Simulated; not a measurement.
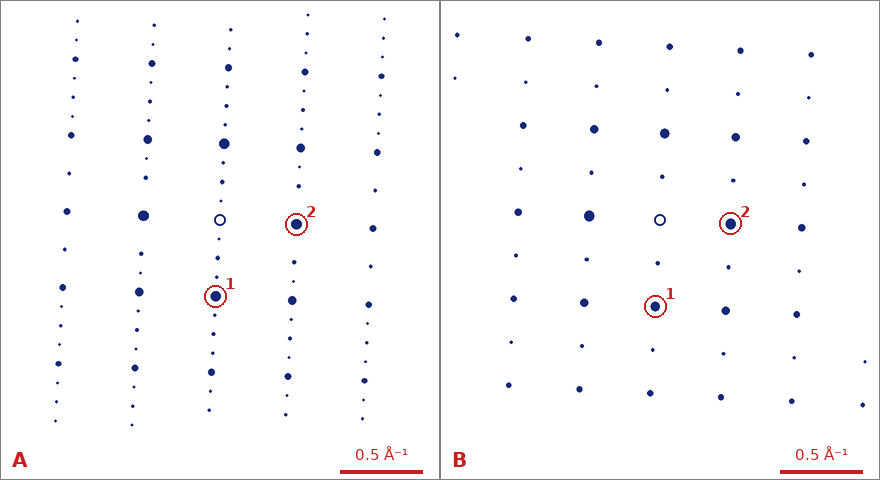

Kinematic electron diffraction patterns (120 kV, B = 0.5 Å², same scale) along [1-10] of the run's own cell, for the start and the end of one relaxation of BiTe with DFT PBE, scalar-relativistic, plane waves, PAW. k mesh 12×12×3. The start is a generated model structure, and the relaxation ends in the nearest stationary point of its symmetry, not necessarily the ground state. Spot 1 is 0 0 -8 and spot 2 is 1 1 0 in both.

Start structure:

```yaml
crystal:
  lattice:
    - [4.59751, 0.00000, 0.00000]
    - [-2.29875, 3.98156, 0.00000]
    - [0.00000, 0.00000, 15.02868]
  atoms:
    - { symbol: Bi, position: [0.00000, 0.00000, 0.00000] }
    - { symbol: Te, position: [0.66667, 0.33333, 0.12500] }
    - { symbol: Bi, position: [0.33333, 0.66667, 0.25000] }
    - { symbol: Te, position: [0.66667, 0.33333, 0.37500] }
    - { symbol: Bi, position: [0.00000, 0.00000, 0.50000] }
    - { symbol: Te, position: [0.33333, 0.66667, 0.62500] }
    - { symbol: Bi, position: [0.66667, 0.33333, 0.75000] }
    - { symbol: Te, position: [0.33333, 0.66667, 0.87500] }
```

Q: Which pattern belongs to the start structure, and which to the relaxed one?

A: B is the start: its cell gives d(1) = 1.879 Å, d(2) = 2.299 Å and an angle of 90.0°. A is the relaxed structure, with d(1) = 2.137 Å (+13.8 %), d(2) = 2.127 Å (-7.5 %) and 90.0°.

Q: Summarise the relaxation behind the change.

A: The volume changed by -2.6 % to 33.49 Å³ an atom; with the mean shift removed, the atoms moved by up to 0.03 Å relative to the cell; the space group stayed P6_3/mmc (No. 194); the free energy fell by 46 meV an atom. Relaxed cell: a = 4.254 Å, b = 4.254 Å, c = 17.097 Å, α = 90.00°, β = 90.00°, γ = 120.00°.

Run time: the PBE cell relaxation behind this (8 atoms in its input) took 7.1 min of wall time on one thread of Arm Neoverse V2, with a peak memory of 0.86 GiB. Launch command: `dft run input.yaml --threads 1 --pin off --max-ram 2560MiB --backend cpu --events-out ev --progress --plain --runs-dir out`. The host was shared with other jobs. The program was a development build.
